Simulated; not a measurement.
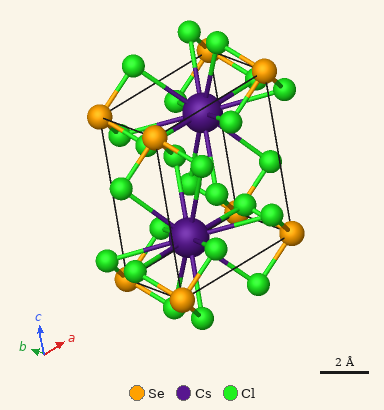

Ball-and-stick drawing of the structure, looking slightly off an axis. The parallelepiped is the simulation cell. Some neighbours outside the box are added.

```xyz
9
Lattice="0.0000 5.2546 5.2546 5.2546 0.0000 5.2546 5.2546 5.2546 0.0000" Properties=species:S:1:pos:R:3 pbc="T T T"
Se    0.0000    0.0000    0.0000
Cs    2.6273    2.6273    2.6273
Cs    7.8819    7.8819    7.8819
Cl    2.5748    5.2546    5.2546
Cl    5.2546    2.5748    5.2546
Cl    7.9345    5.2546    5.2546
Cl    5.2546    7.9345    5.2546
Cl    5.2546    5.2546    2.5748
Cl    5.2546    5.2546    7.9345
```

Results below were computed with an electronic-structure code, DFT, PAW plane waves, PBE; the settings were E_cut = 420 eV, k-points on a 4×4×4 grid, Fermi-Dirac smearing of 0.1 eV, no spin polarisation.

Give the Bader charge of each element.

Answer. Cs +0.88 e; Se +1.08 e; Cl -0.47 e.

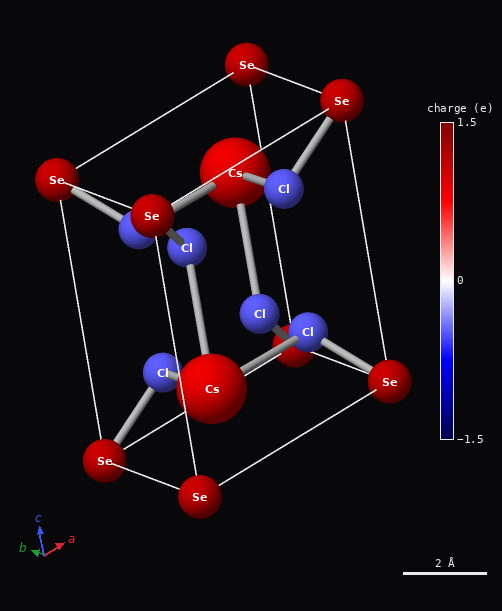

The atoms coloured by those charges.

The geometry is that of a generated cell, made by putting these elements into a known structure type (the compound may or may not exist in this form), without relaxation. An electronic-structure calculation with the program was run on it.

At this level of theory the cell isn't at rest (force components up to 1.0 eV/Å), so its distances can differ from those at equilibrium, the more so the softer the solid.

Time and hardware: the run behind this (9 atoms in its input) needed 49 s on one thread (processor not recorded). The program was a development build.
